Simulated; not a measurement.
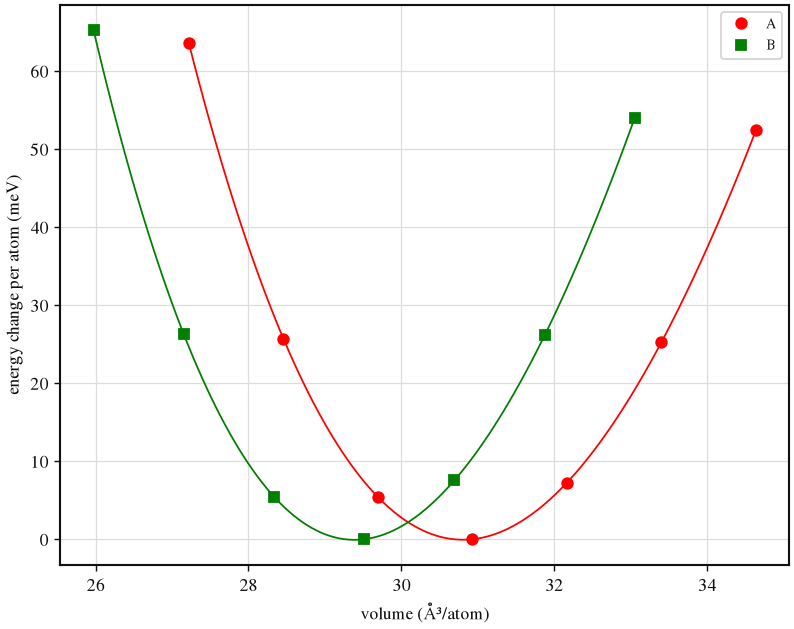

The figure compares two calculations of the energy against volume, each curve from its own zero. The first is for Y, space group P6/mmm (No. 191).

The cell holds 3 atoms.

Calculation: plane-wave DFT, scalar-relativistic PAW made under PBE with cores redone for the functional, no dispersion; the given relaxed cell is scaled uniformly, energy at zero smearing counts from the unscaled cell, pressure at the given Fermi-Dirac smearing is positive in compression. Level: LDA, no spin polarisation.

- wave cutoff: 420 eV
- smearing width: 0.1 eV
- k mesh: 8×8×10

In the second, the level changes from LDA to PBEsol, each curve being scaled from that level's own relaxed cell.

Q: Which of A and B is the second calculation, and what did the change do?

A: A. The equilibrium volume rises from 29.39 to 30.81 Å³/atom (+4.8 %) and the bulk modulus falls from 44.6 to 41.4 GPa (−7.2 %).

V0 and the bulk modulus come from third-order Birch–Murnaghan fits.

Run times: 14 timed runs behind this (inputs of 3 atoms) needed 2 to 3.8 s of wall time each (median 2.3 s), on 2 threads of Arm Neoverse V2 (where recorded). Some hosts were shared with other jobs. The program was a development build.
